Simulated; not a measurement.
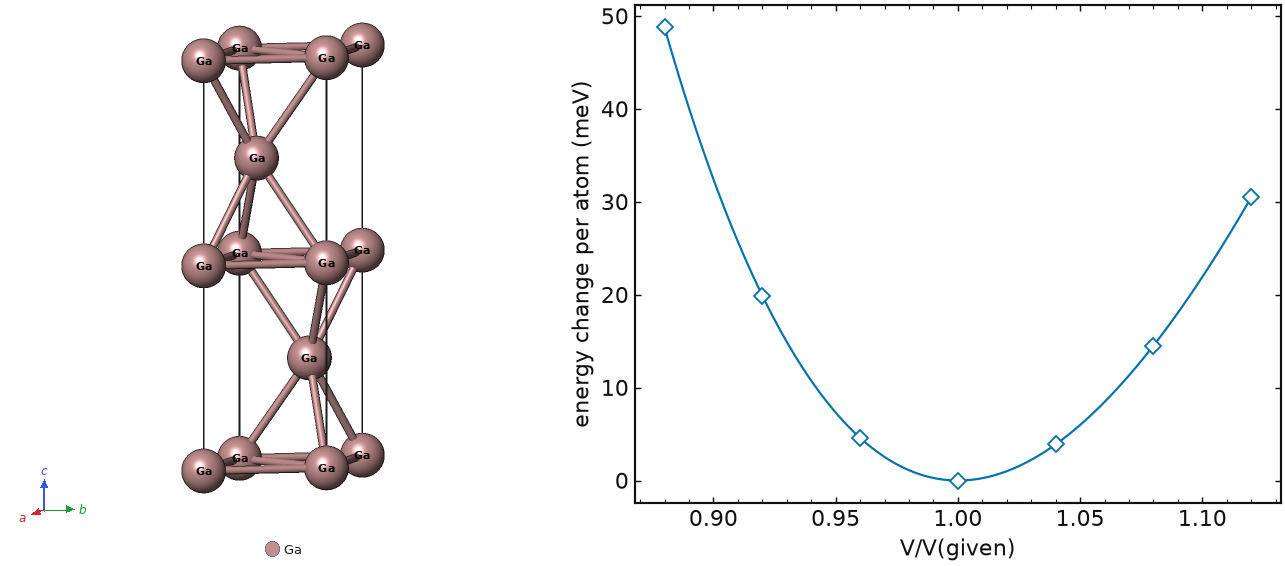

The plot gives the computed energy change per atom against V/V(given) for Ga, space group P6_3/mmc (No. 194). The conventional cell is drawn beside the plot.

Cell as given: a = 3.031 Å, b = 3.031 Å, c = 9.899 Å, α = 90.00°, β = 90.00°, γ = 120.00°; 4 atoms.

Computed with an electronic-structure code: plane-wave DFT, scalar-relativistic PAW made under PBE with cores redone for the functional, no dispersion; the given relaxed cell is scaled uniformly, energy at zero smearing counts from the unscaled cell, pressure at the given Fermi-Dirac smearing is positive in compression. Level: RPBE, no spin polarisation.

- wave cutoff: 420 eV
- smearing width: 0.1 eV
- k mesh: 13×13×4

V(given) is 19.70 Å³/atom.

> What equilibrium volume and bulk modulus follow from the curve?

A third-order Birch–Murnaghan fit gives V0 = 19.70 Å³/atom, B0 = 43 GPa and B′ = 4.8.

Cost: 7 timed runs behind this (RPBE equation of state; inputs of 4 atoms) took 3.6 to 5.4 s of wall time each (median 4.7 s), on 2 threads of Intel Xeon Platinum 8375C (Ice Lake). The hosts were shared with other jobs. The program was a development build.
